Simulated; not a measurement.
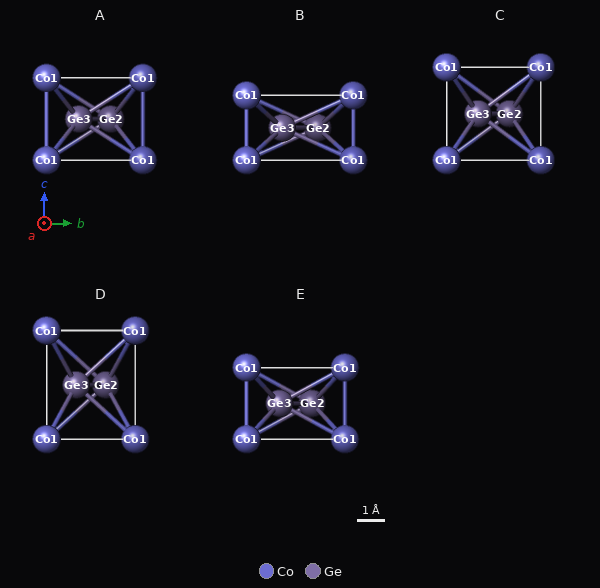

5 geometries from one relaxation of a crystal of CoGe2 (a generated structure, set up in P6/mmm) (coarse preliminary run), in shuffled order. A ball-and-stick model of the cell of the calculation, seen along the a axis.

The calculation used an electronic-structure code, DFT PBE, scalar-relativistic, plane waves, PAW. (plane-wave cutoff 420 eV; k-point mesh 6 × 6 × 4; occupations gaussian; smearing width 0.1 eV; collinear spin; cell and atoms relaxed; force threshold 0.04 eV/Å; at most 70 steps)

Question: Order the frames from highest to lowest energy.

Answer: D, C, A, E, B. They are steps 0, 3, 5, 7, 17, at +731 meV per atom, +393 meV per atom, +231 meV per atom, +131 meV per atom relative to the last. After 14 accepted moves (17 points after the start) the energy has fallen by 731 meV per atom. All forces vanish by symmetry, so only the cell relaxes. The pressure goes from 7.13 to 0.00 GPa. The line search rejected the trial step at point 9 of the run, counted from 0. The SCF was repeated twice at an unchanged geometry on a basis and grid sized afresh for the cell, which shifted the energy by 39.4 meV per atom at most. The atoms keep their places relative to the cell (all moves are under 0.005 Å). The drawn cell changes as follows: a = b 3.902 → 4.700 Å (+20.5 %), c 4.142 → 2.469 Å (−40.4 %); the volume changes by −13.5 %. Some distances before and after: Co1–Co1 4.142 → 2.469 Å, Ge2–Ge2 4.142 → 2.469 Å, Ge2–Ge3 2.253 → 2.714 Å, Co1–Ge2 3.060 → 2.981 Å. The space group stays P6/mmm (No. 191). The run may lie on a higher electronic state than the lowest, so the end point isn't shown to be the ground-state structure. The run took 55 s on 1 thread of AMD EPYC 9R45 96-Core Processor (Zen 5) (shared host), peak memory 0.51 GiB.

Limits of the set-up: the k-point mesh is coarse for a cell with partly filled bands.
